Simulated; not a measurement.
## Nudged elastic band, with input and output: B$_{9}$H$_{2}$SN$_{9}$ (part 2 of 3)

B$_{9}$H$_{2}$SN$_{9}$ (slab, 21 atoms in the cell); DFT PBEsol, scalar-relativistic, plane waves, PAW, no spin polarisation; cutoff 420 eV, 2×2×1 k-mesh, Fermi–Dirac smearing of 0.02 eV. It belongs to a series of runs on one base structure; here: band between the two ends.

Geometry of the input (Å; fractional positions):
```
7.5300  0.0000  0.0000
-3.7650  6.5212  0.0000
0.0000  0.0000  11.0000
B  -0.0189  -0.0180  0.0753
N  0.2036  0.0931  0.0765
B  -0.0186  0.3154  0.0751
N  0.2036  0.4264  0.0751
B  -0.0185  0.6486  0.0750
N  0.2037  0.7598  0.0745
B  0.3149  -0.0183  0.0752
N  0.5370  0.0931  0.0750
B  0.3148  0.3156  0.0755
N  0.5370  0.4264  0.0754
B  0.3147  0.6487  0.0749
N  0.5370  0.7598  0.0750
B  0.6480  -0.0180  0.0750
N  0.8703  0.0931  0.0750
B  0.6481  0.3153  0.0752
N  0.8703  0.4265  0.0752
B  0.6479  0.6487  0.0752
N  0.8703  0.7598  0.0756
S  1.0934  0.9324  0.4140
H  1.1631  1.0304  0.3061
H  0.9221  0.7826  0.3599
```

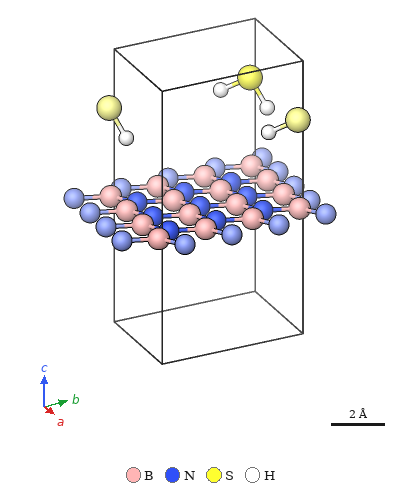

Fig. 1: The input geometry (ball-and-stick view of the cell of the calculation, with the vacuum cut short, seen slightly off an axis; neighbours outside the cell are drawn fainter).

```
NEB image 1
preconditioner: auto → Resta (q_TF=auto, 1.985 Å⁻¹)  ε∞=2.1  [insulator: Δε(μ)=4.516 eV  Ē_g=13.918 eV  σ=0.020 eV  W_gap=1.00  n_scr=72 (ndim 8)  ℏωp=14.3 eV  f_vac=0.574  D(μ)=0.00/eV (n_scr^D=0)  ε∞_Penn≈2.1  vacuum switching on, ρ_ref=1.4e-2 e/Å³]
NEB image 2
preconditioner: auto → Resta (q_TF=auto, 1.985 Å⁻¹)  ε∞=2.1  [insulator: Δε(μ)=4.489 eV  Ē_g=13.909 eV  σ=0.020 eV  W_gap=1.00  n_scr=72 (ndim 8)  ℏωp=14.3 eV  f_vac=0.576  D(μ)=0.00/eV (n_scr^D=0)  ε∞_Penn≈2.1  vacuum switching on, ρ_ref=1.4e-2 e/Å³]
NEB image 3
preconditioner: auto → Resta (q_TF=auto, 1.985 Å⁻¹)  ε∞=2.1  [insulator: Δε(μ)=4.244 eV  Ē_g=13.936 eV  σ=0.020 eV  W_gap=1.00  n_scr=72 (ndim 8)  ℏωp=14.3 eV  f_vac=0.591  D(μ)=0.00/eV (n_scr^D=0)  ε∞_Penn≈2.1  vacuum switching on, ρ_ref=1.4e-2 e/Å³]
NEB image 4
preconditioner: auto → Resta (q_TF=auto, 1.985 Å⁻¹)  ε∞=2.0  [insulator: Δε(μ)=2.557 eV  Ē_g=14.132 eV  σ=0.020 eV  W_gap=1.00  n_scr=72 (ndim 8)  ℏωp=14.3 eV  f_vac=0.594  D(μ)=0.00/eV (n_scr^D=0)  ε∞_Penn≈2.0  vacuum switching on, ρ_ref=1.4e-2 e/Å³]
NEB image 5
preconditioner: auto → Resta (q_TF=auto, 1.985 Å⁻¹)  ε∞=2.0  [insulator: Δε(μ)=2.813 eV  Ē_g=14.116 eV  σ=0.020 eV  W_gap=1.00  n_scr=72 (ndim 8)  ℏωp=14.3 eV  f_vac=0.595  D(μ)=0.00/eV (n_scr^D=0)  ε∞_Penn≈2.0  vacuum switching on, ρ_ref=1.4e-2 e/Å³]
NEB image 1
NSCF: frozen V_eff on 4 k-points
NEB image 2
NSCF: frozen V_eff on 4 k-points
NEB image 3
NSCF: frozen V_eff on 4 k-points
NEB image 5
NSCF: frozen V_eff on 4 k-points
NEB image 4
NSCF: frozen V_eff on 4 k-points
the band table was solved once a step of the walk had ended and its energy, with any forces and stress, was formed, with the checks that follow a solve (1401 applications of the Hamiltonian). They found nothing against the state; the energy, forces and stress were not computed again (output.eigenvalues in the input reference)
NEB image 4, as the band closes
preconditioner: auto → Resta (q_TF=auto, 1.985 Å⁻¹)  ε∞=2.0  [insulator: Δε(μ)=2.554 eV  Ē_g=14.134 eV  σ=0.020 eV  W_gap=1.00  n_scr=72 (ndim 8)  ℏωp=14.3 eV  f_vac=0.594  D(μ)=0.00/eV (n_scr^D=0)  ε∞_Penn≈2.0  vacuum switching on, ρ_ref=1.4e-2 e/Å³]
NEB point 1 about image 4
preconditioner: auto → Resta (q_TF=auto, 1.985 Å⁻¹)  ε∞=2.0  [insulator: Δε(μ)=2.559 eV  Ē_g=14.144 eV  σ=0.020 eV  W_gap=1.00  n_scr=72 (ndim 8)  ℏωp=14.3 eV  f_vac=0.594  D(μ)=0.00/eV (n_scr^D=0)  ε∞_Penn≈2.0  vacuum switching on, ρ_ref=1.5e-2 e/Å³]
NEB point 2 about image 4
preconditioner: auto → Resta (q_TF=auto, 1.985 Å⁻¹)  ε∞=2.0  [insulator: Δε(μ)=2.553 eV  Ē_g=14.126 eV  σ=0.020 eV  W_gap=1.00  n_scr=72 (ndim 8)  ℏωp=14.3 eV  f_vac=0.593  D(μ)=0.00/eV (n_scr^D=0)  ε∞_Penn≈2.0  vacuum switching on, ρ_ref=1.4e-2 e/Å³]
NEB point 3 about image 4
preconditioner: auto → Resta (q_TF=auto, 1.985 Å⁻¹)  ε∞=2.0  [insulator: Δε(μ)=2.535 eV  Ē_g=14.140 eV  σ=0.020 eV  W_gap=1.00  n_scr=72 (ndim 8)  ℏωp=14.3 eV  f_vac=0.595  D(μ)=0.00/eV (n_scr^D=0)  ε∞_Penn≈2.0  vacuum switching on, ρ_ref=1.4e-2 e/Å³]
NEB point 4 about image 4
preconditioner: auto → Resta (q_TF=auto, 1.985 Å⁻¹)  ε∞=2.0  [insulator: Δε(μ)=2.515 eV  Ē_g=14.146 eV  σ=0.020 eV  W_gap=1.00  n_scr=72 (ndim 8)  ℏωp=14.3 eV  f_vac=0.594  D(μ)=0.00/eV (n_scr^D=0)  ε∞_Penn≈2.0  vacuum switching on, ρ_ref=1.5e-2 e/Å³]
NEB point 5 about image 4
preconditioner: auto → Resta (q_TF=auto, 1.985 Å⁻¹)  ε∞=2.0  [insulator: Δε(μ)=2.502 eV  Ē_g=14.136 eV  σ=0.020 eV  W_gap=1.00  n_scr=72 (ndim 8)  ℏωp=14.3 eV  f_vac=0.594  D(μ)=0.00/eV (n_scr^D=0)  ε∞_Penn≈2.0  vacuum switching on, ρ_ref=1.4e-2 e/Å³]
NEB point 6 about image 4
preconditioner: auto → Resta (q_TF=auto, 1.985 Å⁻¹)  ε∞=2.0  [insulator: Δε(μ)=2.568 eV  Ē_g=14.138 eV  σ=0.020 eV  W_gap=1.00  n_scr=72 (ndim 8)  ℏωp=14.3 eV  f_vac=0.594  D(μ)=0.00/eV (n_scr^D=0)  ε∞_Penn≈2.0  vacuum switching on, ρ_ref=1.4e-2 e/Å³]
NEB point 7 about image 4
preconditioner: auto → Resta (q_TF=auto, 1.985 Å⁻¹)  ε∞=2.0  [insulator: Δε(μ)=2.521 eV  Ē_g=14.136 eV  σ=0.020 eV  W_gap=1.00  n_scr=72 (ndim 8)  ℏωp=14.3 eV  f_vac=0.594  D(μ)=0.00/eV (n_scr^D=0)  ε∞_Penn≈2.0  vacuum switching on, ρ_ref=1.4e-2 e/Å³]
NEB point 8 about image 4
preconditioner: auto → Resta (q_TF=auto, 1.985 Å⁻¹)  ε∞=2.0  [insulator: Δε(μ)=2.597 eV  Ē_g=14.133 eV  σ=0.020 eV  W_gap=1.00  n_scr=72 (ndim 8)  ℏωp=14.3 eV  f_vac=0.593  D(μ)=0.00/eV (n_scr^D=0)  ε∞_Penn≈2.0  vacuum switching on, ρ_ref=1.4e-2 e/Å³]
NEB point 9 about image 4
preconditioner: auto → Resta (q_TF=auto, 1.985 Å⁻¹)  ε∞=2.0  [insulator: Δε(μ)=2.509 eV  Ē_g=14.125 eV  σ=0.020 eV  W_gap=1.00  n_scr=72 (ndim 8)  ℏωp=14.3 eV  f_vac=0.593  D(μ)=0.00/eV (n_scr^D=0)  ε∞_Penn≈2.0  vacuum switching on, ρ_ref=1.4e-2 e/Å³]
NEB point 10 about image 4
preconditioner: auto → Resta (q_TF=auto, 1.985 Å⁻¹)  ε∞=2.0  [insulator: Δε(μ)=2.553 eV  Ē_g=14.110 eV  σ=0.020 eV  W_gap=1.00  n_scr=72 (ndim 8)  ℏωp=14.3 eV  f_vac=0.593  D(μ)=0.00/eV (n_scr^D=0)  ε∞_Penn≈2.0  vacuum switching on, ρ_ref=1.4e-2 e/Å³]
NEB point 11 about image 4
preconditioner: auto → Resta (q_TF=auto, 1.985 Å⁻¹)  ε∞=2.0  [insulator: Δε(μ)=2.528 eV  Ē_g=14.131 eV  σ=0.020 eV  W_gap=1.00  n_scr=72 (ndim 8)  ℏωp=14.3 eV  f_vac=0.593  D(μ)=0.00/eV (n_scr^D=0)  ε∞_Penn≈2.0  vacuum switching on, ρ_ref=1.4e-2 e/Å³]
NEB point 12 about image 4
preconditioner: auto → Resta (q_TF=auto, 1.985 Å⁻¹)  ε∞=2.0  [insulator: Δε(μ)=2.494 eV  Ē_g=14.129 eV  σ=0.020 eV  W_gap=1.00  n_scr=72 (ndim 8)  ℏωp=14.3 eV  f_vac=0.594  D(μ)=0.00/eV (n_scr^D=0)  ε∞_Penn≈2.0  vacuum switching on, ρ_ref=1.4e-2 e/Å³]
NEB point 13 about image 4
preconditioner: auto → Resta (q_TF=auto, 1.985 Å⁻¹)  ε∞=2.0  [insulator: Δε(μ)=2.578 eV  Ē_g=14.131 eV  σ=0.020 eV  W_gap=1.00  n_scr=72 (ndim 8)  ℏωp=14.3 eV  f_vac=0.594  D(μ)=0.00/eV (n_scr^D=0)  ε∞_Penn≈2.0  vacuum switching on, ρ_ref=1.4e-2 e/Å³]
NEB point 14 about image 4
preconditioner: auto → Resta (q_TF=auto, 1.985 Å⁻¹)  ε∞=2.0  [insulator: Δε(μ)=2.485 eV  Ē_g=14.126 eV  σ=0.020 eV  W_gap=1.00  n_scr=72 (ndim 8)  ℏωp=14.3 eV  f_vac=0.594  D(μ)=0.00/eV (n_scr^D=0)  ε∞_Penn≈2.0  vacuum switching on, ρ_ref=1.4e-2 e/Å³]
NEB point 15 about image 4
preconditioner: auto → Resta (q_TF=auto, 1.985 Å⁻¹)  ε∞=2.0  [insulator: Δε(μ)=2.503 eV  Ē_g=14.123 eV  σ=0.020 eV  W_gap=1.00  n_scr=72 (ndim 8)  ℏωp=14.3 eV  f_vac=0.593  D(μ)=0.00/eV (n_scr^D=0)  ε∞_Penn≈2.0  vacuum switching on, ρ_ref=1.4e-2 e/Å³]
NEB point 16 about image 4
preconditioner: auto → Resta (q_TF=auto, 1.985 Å⁻¹)  ε∞=2.0  [insulator: Δε(μ)=2.463 eV  Ē_g=14.152 eV  σ=0.020 eV  W_gap=1.00  n_scr=72 (ndim 8)  ℏωp=14.3 eV  f_vac=0.594  D(μ)=0.00/eV (n_scr^D=0)  ε∞_Penn≈2.0  vacuum switching on, ρ_ref=1.5e-2 e/Å³]
NEB point 17 about image 4
preconditioner: auto → Resta (q_TF=auto, 1.985 Å⁻¹)  ε∞=2.0  [insulator: Δε(μ)=2.679 eV  Ē_g=14.108 eV  σ=0.020 eV  W_gap=1.00  n_scr=72 (ndim 8)  ℏωp=14.3 eV  f_vac=0.593  D(μ)=0.00/eV (n_scr^D=0)  ε∞_Penn≈2.0  vacuum switching on, ρ_ref=1.4e-2 e/Å³]
NEB point 18 about image 4
preconditioner: auto → Resta (q_TF=auto, 1.985 Å⁻¹)  ε∞=2.0  [insulator: Δε(μ)=2.582 eV  Ē_g=14.139 eV  σ=0.020 eV  W_gap=1.00  n_scr=72 (ndim 8)  ℏωp=14.3 eV  f_vac=0.594  D(μ)=0.00/eV (n_scr^D=0)  ε∞_Penn≈2.0  vacuum switching on, ρ_ref=1.4e-2 e/Å³]
NEB point 19 about image 4
preconditioner: auto → Resta (q_TF=auto, 1.985 Å⁻¹)  ε∞=2.0  [insulator: Δε(μ)=2.514 eV  Ē_g=14.127 eV  σ=0.020 eV  W_gap=1.00  n_scr=72 (ndim 8)  ℏωp=14.3 eV  f_vac=0.593  D(μ)=0.00/eV (n_scr^D=0)  ε∞_Penn≈2.0  vacuum switching on, ρ_ref=1.4e-2 e/Å³]
NEB point 20 about image 4
preconditioner: auto → Resta (q_TF=auto, 1.985 Å⁻¹)  ε∞=2.0  [insulator: Δε(μ)=2.600 eV  Ē_g=14.133 eV  σ=0.020 eV  W_gap=1.00  n_scr=72 (ndim 8)  ℏωp=14.3 eV  f_vac=0.593  D(μ)=0.00/eV (n_scr^D=0)  ε∞_Penn≈2.0  vacuum switching on, ρ_ref=1.4e-2 e/Å³]
NEB point between images 0 and 1
preconditioner: auto → Resta (q_TF=auto, 1.985 Å⁻¹)  ε∞=2.1  [insulator: Δε(μ)=4.535 eV  Ē_g=13.938 eV  σ=0.020 eV  W_gap=1.00  n_scr=72 (ndim 8)  ℏωp=14.3 eV  f_vac=0.577  D(μ)=0.00/eV (n_scr^D=0)  ε∞_Penn≈2.1  vacuum switching on, ρ_ref=1.4e-2 e/Å³]
NEB point between images 1 and 2
preconditioner: auto → Resta (q_TF=auto, 1.985 Å⁻¹)  ε∞=2.1  [insulator: Δε(μ)=4.533 eV  Ē_g=13.935 eV  σ=0.020 eV  W_gap=1.00  n_scr=72 (ndim 8)  ℏωp=14.3 eV  f_vac=0.575  D(μ)=0.00/eV (n_scr^D=0)  ε∞_Penn≈2.1  vacuum switching on, ρ_ref=1.4e-2 e/Å³]
NEB point between images 2 and 3
preconditioner: auto → Resta (q_TF=auto, 1.985 Å⁻¹)  ε∞=2.0  [insulator: Δε(μ)=4.482 eV  Ē_g=13.966 eV  σ=0.020 eV  W_gap=1.00  n_scr=72 (ndim 8)  ℏωp=14.3 eV  f_vac=0.583  D(μ)=0.00/eV (n_scr^D=0)  ε∞_Penn≈2.0  vacuum switching on, ρ_ref=1.4e-2 e/Å³]
NEB point between images 3 and 4
preconditioner: auto → Resta (q_TF=auto, 1.985 Å⁻¹)  ε∞=2.1  [insulator: Δε(μ)=3.210 eV  Ē_g=13.805 eV  σ=0.020 eV  W_gap=1.00  n_scr=72 (ndim 8)  ℏωp=14.3 eV  f_vac=0.593  D(μ)=0.00/eV (n_scr^D=0)  ε∞_Penn≈2.1  vacuum switching on, ρ_ref=1.4e-2 e/Å³]
NEB point between images 4 and 5
preconditioner: auto → Resta (q_TF=auto, 1.985 Å⁻¹)  ε∞=2.0  [insulator: Δε(μ)=2.694 eV  Ē_g=14.186 eV  σ=0.020 eV  W_gap=1.00  n_scr=72 (ndim 8)  ℏωp=14.3 eV  f_vac=0.594  D(μ)=0.00/eV (n_scr^D=0)  ε∞_Penn≈2.0  vacuum switching on, ρ_ref=1.5e-2 e/Å³]
NEB point between images 5 and 6
preconditioner: auto → Resta (q_TF=auto, 1.985 Å⁻¹)  ε∞=2.0  [insulator: Δε(μ)=2.861 eV  Ē_g=14.140 eV  σ=0.020 eV  W_gap=1.00  n_scr=72 (ndim 8)  ℏωp=14.3 eV  f_vac=0.595  D(μ)=0.00/eV (n_scr^D=0)  ε∞_Penn≈2.0  vacuum switching on, ρ_ref=1.5e-2 e/Å³]
NEB point between images 0 and 1
preconditioner: auto → Resta (q_TF=auto, 1.985 Å⁻¹)  ε∞=2.0  [insulator: Δε(μ)=4.568 eV  Ē_g=13.960 eV  σ=0.020 eV  W_gap=1.00  n_scr=72 (ndim 8)  ℏωp=14.3 eV  f_vac=0.578  D(μ)=0.00/eV (n_scr^D=0)  ε∞_Penn≈2.0  vacuum switching on, ρ_ref=1.4e-2 e/Å³]
NEB point between images 0 and 1
preconditioner: auto → Resta (q_TF=auto, 1.985 Å⁻¹)  ε∞=2.1  [insulator: Δε(μ)=4.519 eV  Ē_g=13.924 eV  σ=0.020 eV  W_gap=1.00  n_scr=72 (ndim 8)  ℏωp=14.3 eV  f_vac=0.575  D(μ)=0.00/eV (n_scr^D=0)  ε∞_Penn≈2.1  vacuum switching on, ρ_ref=1.4e-2 e/Å³]
NEB point between images 1 and 2
preconditioner: auto → Resta (q_TF=auto, 1.985 Å⁻¹)  ε∞=2.1  [insulator: Δε(μ)=4.523 eV  Ē_g=13.924 eV  σ=0.020 eV  W_gap=1.00  n_scr=72 (ndim 8)  ℏωp=14.3 eV  f_vac=0.574  D(μ)=0.00/eV (n_scr^D=0)  ε∞_Penn≈2.1  vacuum switching on, ρ_ref=1.4e-2 e/Å³]
NEB point between images 1 and 2
preconditioner: auto → Resta (q_TF=auto, 1.985 Å⁻¹)  ε∞=2.1  [insulator: Δε(μ)=4.535 eV  Ē_g=13.944 eV  σ=0.020 eV  W_gap=1.00  n_scr=72 (ndim 8)  ℏωp=14.3 eV  f_vac=0.576  D(μ)=0.00/eV (n_scr^D=0)  ε∞_Penn≈2.1  vacuum switching on, ρ_ref=1.4e-2 e/Å³]
NEB point between images 2 and 3
preconditioner: auto → Resta (q_TF=auto, 1.985 Å⁻¹)  ε∞=2.1  [insulator: Δε(
[...]
  atom  11  B     -0.00197181     0.00124491    -0.00030554
  atom  12  N      0.00193925    -0.00429057     0.00075650
  atom  13  B      0.00505444    -0.00010280    -0.00246065
  atom  14  N     -0.03053674     0.01438433    -0.01174227
  atom  15  B      0.00161852     0.00102303     0.00184969
  atom  16  N     -0.00317250    -0.00800774     0.00317500
  atom  17  B      0.00198179     0.00045796    -0.00002129
  atom  18  N     -0.01771413    -0.00196406    -0.01866956
  atom  19  S     -0.00064510    -0.00006603     0.00348501
  atom  20  H      0.02148981    -0.00773357     0.00885900
  atom  21  H      0.00037432     0.00029984    -0.00012584
  max |Σ_I F_I| component: 1.11e-4 eV/Å
--- Band table (eV) ---
  k-point 0: bands = ["-20.7780", "-19.4807", "-18.5674", "-18.4780", "-18.3800", "-18.2868", "-18.2244", "-16.8416", "-16.7160", "-12.7613", "-10.7582", "-10.6622", "-10.5325", "-10.1675", "-9.9980", "-9.7891", "-9.7077", "-9.6751", "-9.6352", "-9.4118", "-8.9035", "-7.4682", "-6.6931", "-6.6274", "-6.5492", "-6.4240", "-6.2579", "-6.0796", "-5.6902", "-5.5174", "-5.3498", "-5.2555", "-5.1960", "-4.3770", "-4.1089", "-4.0154", "-3.4165", "-2.7898", "-1.6733", "-1.2272", "1.7872", "1.9000", "2.0504", "2.5972", "3.5096", "3.7570", "4.0590", "4.1255", "4.2343", "4.3191", "4.3920", "4.7589", "5.1743", "5.4892", "5.8964", "5.9883", "6.1489", "6.3640", "6.4367", "6.8959", "6.9821"]
  k-point 1: bands = ["-20.6102", "-19.7462", "-19.2023", "-18.8365", "-18.0126", "-17.4315", "-17.3967", "-17.2194", "-17.1493", "-12.7588", "-11.6878", "-11.0897", "-10.9159", "-10.8182", "-10.7887", "-9.8698", "-8.5774", "-8.3805", "-8.2486", "-8.0988", "-7.9939", "-7.7880", "-7.1626", "-6.9658", "-6.9059", "-6.6922", "-6.6220", "-6.2610", "-6.0570", "-5.8150", "-5.4591", "-5.1658", "-4.7773", "-4.6622", "-3.8913", "-3.8523", "-3.6767", "-3.5806", "-1.6436", "-1.2415", "1.4673", "2.1576", "2.4667", "2.5013", "2.9803", "3.0625", "3.2593", "4.0299", "4.2578", "4.5622", "4.8338", "5.0829", "5.2110", "5.3526", "5.3781", "5.6324", "6.1323", "6.4444", "6.6005", "6.8322", "7.1128"]
  k-point 2: bands = ["-20.5955", "-19.8337", "-19.0547", "-18.8570", "-18.0979", "-17.4854", "-17.3383", "-17.2306", "-17.1085", "-12.7864", "-11.6727", "-11.0939", "-10.9569", "-10.8097", "-10.7299", "-9.8606", "-8.5401", "-8.3143", "-8.1982", "-8.1542", "-7.9866", "-7.8438", "-7.3846", "-7.0065", "-6.8175", "-6.7225", "-6.5407", "-6.2334", "-6.0234", "-5.8875", "-5.3155", "-5.0533", "-4.9386", "-4.8426", "-3.8881", "-3.7491", "-3.6539", "-3.5456", "-1.6345", "-1.2495", "1.4833", "2.1292", "2.4824", "2.6607", "2.7846", "3.0427", "3.4242", "4.0953", "4.2177", "4.4291", "4.7822", "5.0234", "5.1784", "5.2769", "5.3561", "5.8242", "6.2580", "6.4549", "6.6639", "6.9119", "6.9961"]
  k-point 3: bands = ["-20.6100", "-19.7479", "-19.1926", "-18.8522", "-17.9950", "-17.4474", "-17.3474", "-17.3030", "-17.1092", "-12.7691", "-11.6794", "-11.0609", "-10.9625", "-10.8326", "-10.7379", "-9.8867", "-8.5234", "-8.3482", "-8.2829", "-8.1547", "-7.9776", "-7.8182", "-7.2266", "-7.0041", "-6.8046", "-6.6770", "-6.5998", "-6.2712", "-5.9849", "-5.8381", "-5.4923", "-5.2690", "-4.7847", "-4.5940", "-3.8906", "-3.8083", "-3.6907", "-3.5855", "-1.6398", "-1.2253", "1.3291", "2.2272", "2.4426", "2.6127", "2.7923", "3.1052", "3.3082", "4.1961", "4.2607", "4.3699", "4.9632", "5.0025", "5.2703", "5.2925", "5.5984", "5.6451", "6.0741", "6.4295", "6.6129", "6.8945", "7.0118"]
this run last wrote the band of iteration 20 to [file]
```

The PBEsol path search behind this (21 atoms in its input) needed 30 min of wall time on one thread of Arm Neoverse V1, with a peak memory of 1 GiB. The command was `dft run input.yaml --threads 1 --pin off --max-ram 3072MiB --backend cpu --events-out ev --progress --plain --runs-dir out`. The host was shared, so the time is rough. The program was a development build.
